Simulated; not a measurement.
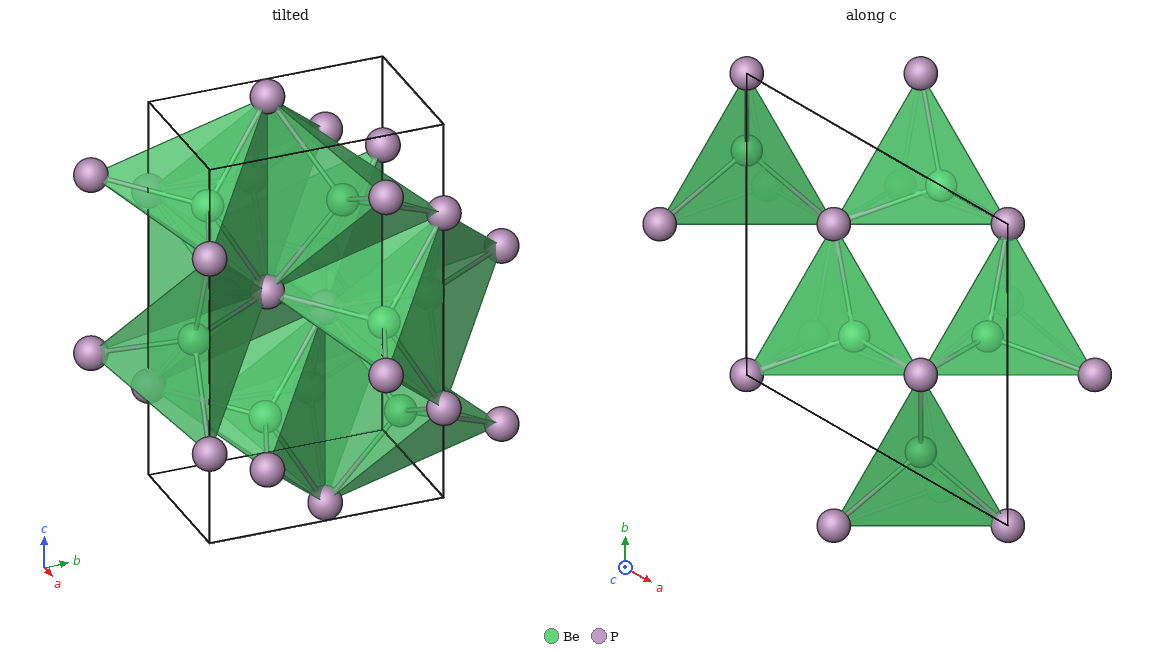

We look at a polyhedral model of the crystal slightly off an axis and along the c axis. The wireframe shows the conventional unit cell. A few atoms beyond the faces are included.

Be$_{3}$P$_{2}$, space group R32 (No. 155), a = 5.594 Å, b = 5.594 Å, c = 6.872 Å, α = 90.00°, β = 90.00°, γ = 120.00°. Source of the structure: a structure type filled with these elements by a generator (whether the compound takes this form wasn't checked). Earlier steps of the study may have refined or changed the cell and positions. An electronic-structure calculation with the program was run on it.

This one geometry was computed with an electronic-structure code (DFT, plane waves, PAW) at three levels of theory: PBE, LDA and r2SCAN.

Question: Which level gives the highest pressure at this volume, and what does that say about its equilibrium volume?

Answer: Highest: r2SCAN (0.5 GPa), which points to the largest equilibrium volume. Lowest, with the smallest volume: LDA (-4.5 GPa). Levels within 0.5 GPa of each other can't be told apart.

Question: How does the band gap change with the level of theory?

Answer: All levels give a metal.

Question: Collect the results in a table.

Answer:
| level | cutoff (eV) | k-mesh of the run's cell | gap (eV) | pressure (GPa) |
| --- | --- | --- | --- | --- |
| PBE | 420 | 12×12×12 | metal | 0.0 |
| LDA | 420 | 12×12×12 | metal | -4.5 |
| r2SCAN | 500 | 12×12×12 | metal | 0.5 |

Gaps are taken on the k-mesh, the band path or extra points of each run.

Wall-clock times with 5 atoms in the input: LDA single point, 2.3 min; PBE single point, 2.5 min; r2SCAN single point, 3.4 min. They ran on one thread of Arm Neoverse V1. Launch command: `dft run input.yaml --threads 1 --pin off --max-ram 2560MiB --backend cpu --events-out ev --progress --plain --runs-dir out`. The times give a sense of scale, and aren't a controlled comparison. The hosts were shared with other jobs. The program was a development build.
